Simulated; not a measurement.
MgO

Input

```
crystal:
  lattice:
    - [3.2882171868, 1.0e-10, 0.0]
    - [-1.6441085934, 2.8476796169, 0.0]
    - [0.0, 0.0, 5.2357410676]
  atoms:
    - { symbol: Mg, position: [0.3333333333, 0.6666666667, -0.0046168588] }
    - { symbol: Mg, position: [0.6666666667, 0.3333333333, 0.4953831412] }
    - { symbol: O, position: [0.3333333333, 0.6666666667, 0.3796168588] }
    - { symbol: O, position: [0.6666666667, 0.3333333333, 0.8796168588] }
kpoints:
  mp_grid: { grid: [12, 12, 6] }
  band_path:
    path:
      - [0.0, 0.0, 0.0]
      - [0.5, 0.0, 0.0]
      - [0.3333333333, 0.3333333333, 0.0]
      - [0.0, 0.0, 0.5]
      - [0.5, 0.0, 0.5]
      - [0.3333333333, 0.3333333333, 0.5]
    npoints: 1
hamiltonian:
  xc: pbe
scf:
  occupations: { method: fermi_dirac, width: 0.02 }
  n_extra_bands: 5
output:
  forces: true
  stress: true
  eigenvalues: true
  write_density: true
  write_potential: true
  elf: true
  volumetric_format: npy
```

Run with:

```sh
dft run input.yaml --threads 2 --pin off --max-ram 2211MiB --backend cpu --events-out ev --progress --plain --runs-dir out
```

Below, planes, directions and counts refer to the conventional cell (a = 3.29 Å, b = 3.29 Å, c = 5.24 Å, α = 90.00°, β = 90.00°, γ = 120.00°).

Space group P6₃mc; started from the wurtzite prototype, which need not be the ambient phase; changed on purpose from its base cell (uniaxial z strain +4.0%).

Theory: DFT, PBE, plane waves, PAW.

**What will maps of the valence pseudo-density and electron localisation function show?**

Mg–O (2.01 Å): ρ at the midpoint is about 0.41 e/Å³; the ELF peaks at about 0.85 in the valence shell of O, 0.7 Å from its nucleus, and is about 0.35 at the midpoint (a largely ionic contact).

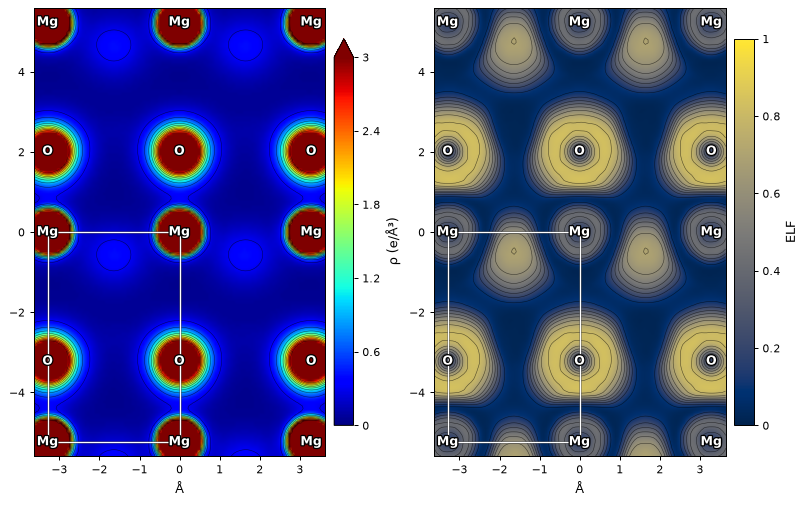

Computed valence pseudo-density and electron localisation function on the (100) plane of the conventional cell, in this order. Atoms just off the plane (Mg, 0.9 Å away and O, 0.9 Å away) can leave unmarked features too.

The PBE single point behind this (4 atoms in its input) took 7.1 s of wall time on 2 threads of Arm Neoverse N1, with a peak memory of 0.36 GiB. The host was shared, so the time is rough. The program was a development build.
